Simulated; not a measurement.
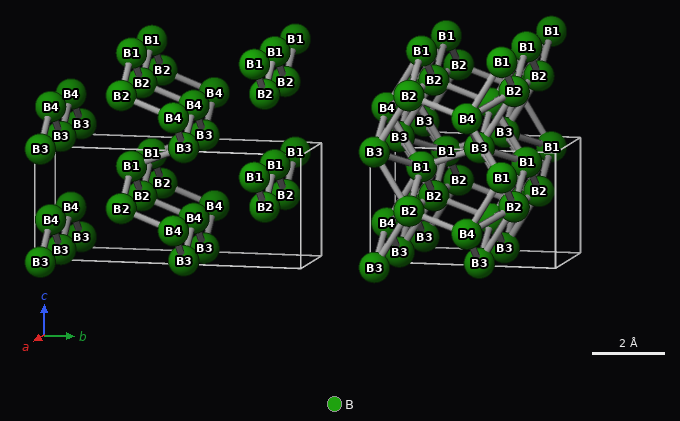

Two geometries of solid B (built on the black phosphorus_64 type) (coarse preliminary run), drawn at one scale. One is the start of a relaxation, the other its converged end. A ball-and-stick model of the conventional cell (2 times the calculation's cell), repeated 2 × 1 × 2 with one cell outlined, seen slightly off an axis. Lengths and directions refer to the drawn axes.

All numbers below come from DFT PBEsol, scalar-relativistic, plane waves, PAW. Settings: plane-wave cutoff 420 eV; k-point mesh 8 × 8 × 6; occupations gaussian; smearing width 0.1 eV; no spin polarisation; cell and atoms relaxed; force threshold 0.04 eV/Å; at most 70 steps.

Which one is relaxed?

The right one is the relaxed one. Case: black phosphorus type (Cmce, No. 64). Over 13 accepted moves (15 points after the start) the energy falls by 1493 meV per atom. The largest force component goes from 2.2 to 0.00079 eV/Å. Pressure: 40.24 GPa at the start and 0.01 GPa at the end. The SCF was repeated twice at an unchanged geometry on a basis and grid sized afresh for the cell, which shifted the energy by 10.3 meV per atom at most. The largest moves relative to the cell, 0.31 Å, are those of B1, B2, B3 and B4. B3 goes along +b. Cell: a 2.405 → 2.924 Å (+21.6 %), b 7.630 → 5.308 Å (−30.4 %), c 3.183 → 3.251 Å (+2.1 %). Volume −13.6 %. Near-neighbour distances that change, for instance: B1–B4 2.813 → 1.905 Å, B1–B3 2.675 → 1.863 Å, B1–B2 1.576 → 1.793 Å, B1–B3 (another image) 1.601 → 1.760 Å. New near contacts form: B1–B3 (2.67 → 1.86 Å), B1–B4 (2.81 → 1.91 Å), B2–B3 (2.81 → 1.91 Å), B2–B4 (2.67 → 1.86 Å). Bond angles that change, for instance: B2–B1–B2 99.5° → 109.2°, B2–B1–B3 103.4° → 101.1°. The space group stays Cmce (No. 64).

Time and hardware: the PBEsol cell relaxation behind this (4 atoms in its input) took 26 s of wall time on one thread (processor not recorded). The program was a development build.
